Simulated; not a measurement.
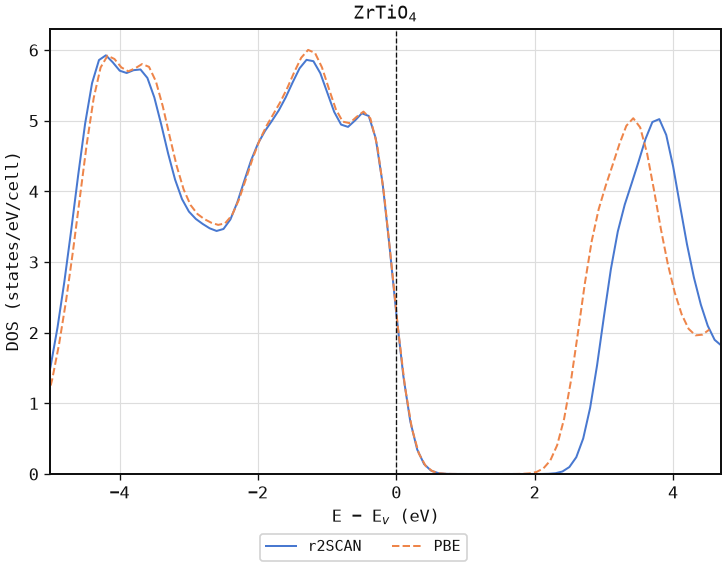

Total densities of states of ZrTiO4, space group P-4m2, 6 atoms in the cell, relaxed with r2SCAN (a = 3.490 Å, c = 5.208 Å (tetragonal axes)), by two methods on the same cell. The DOS curves are built from the levels of the k mesh with Gaussians 0.55 eV wide, which also blur the band edges; ripples of that width can come from the mesh. Each is counted from its own valence-band top.

### How do the methods compare?

r2SCAN gives a gap of 2.81 eV and PBE gives a gap of 2.43 eV.

Settings. r2SCAN: built-in PAW set, no spin polarisation, no spin-orbit coupling, 8×8×6 k mesh, 500 eV cutoff, fixed occupations. PBE: built-in PAW set, no spin polarisation, no spin-orbit coupling, 8×8×6 k mesh, 420 eV cutoff, Fermi-Dirac smearing of 0.02 eV.

Gaps are the smallest over all k points computed. The cell is at 5 GPa in PBE and 0 GPa in r2SCAN. LDA, GGA and most meta-GGA functionals understate gaps. The cell was built by a generator and needn't be a form met in nature. r2SCAN: the PAW data sets were made with another functional.

Wall time of the runs with 6 atoms in the input: PBE band structure, 5.1 s; r2SCAN single point, 8.9 s. They ran on 4 threads of Arm Neoverse V2. This isn't a like-for-like benchmark. The hosts were shared with other jobs. The program was a development build.
